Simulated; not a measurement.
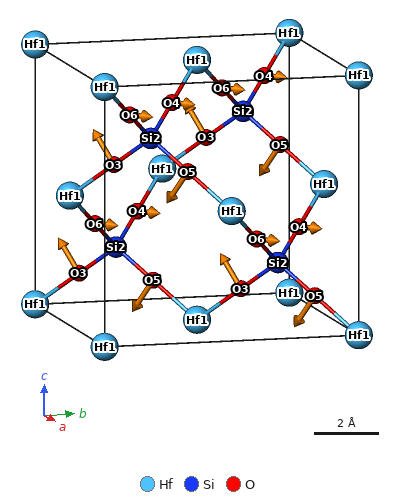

The lowest optical mode of a crystal of HfSiO4 (a generated structure), space group F-43m (No. 216), at the zone centre. The orange arrows give the relative displacements of the atoms. The picture is a ball-and-stick view of the conventional cell (4 times the calculation's cell), seen slightly off an axis. Lengths and directions refer to the drawn axes.

The calculation used DFT PBE, scalar-relativistic, plane waves, PAW. Settings: plane-wave cutoff 420 eV; k-point mesh 6 × 6 × 6; occupations fixed; no spin polarisation.

Frequencies are those without the non-analytic (LO–TO) term.

Q: Is this crystal at a minimum with respect to the drawn distortion?

A: Yes: this softest mode has a real frequency, and so have all others here. That speaks for this wave vector alone: the rest of the zone isn't judged here. This is the T₁ mode (triply degenerate; one member of the set is drawn) at 6.2 meV, the lowest optical level, silent by symmetry (neither infrared- nor Raman-active). The Hf and Si atoms stay at rest; atoms of one kind move against one another, with no net shift of their sublattice; the Hf–O, O–Si bond lengths don't change to first order, so for these it is a bending, tilting or sliding motion.

The PBE phonon run behind this took 11 min of wall time on one thread of Intel Xeon at 2.7 GHz, with a peak memory of 1.5 GiB. The command was `dft run input.yaml --threads 1 --pin off --max-ram 2560MiB --backend cpu --events-out ev --progress --plain --runs-dir out`. The host was shared, and the program was a development build.
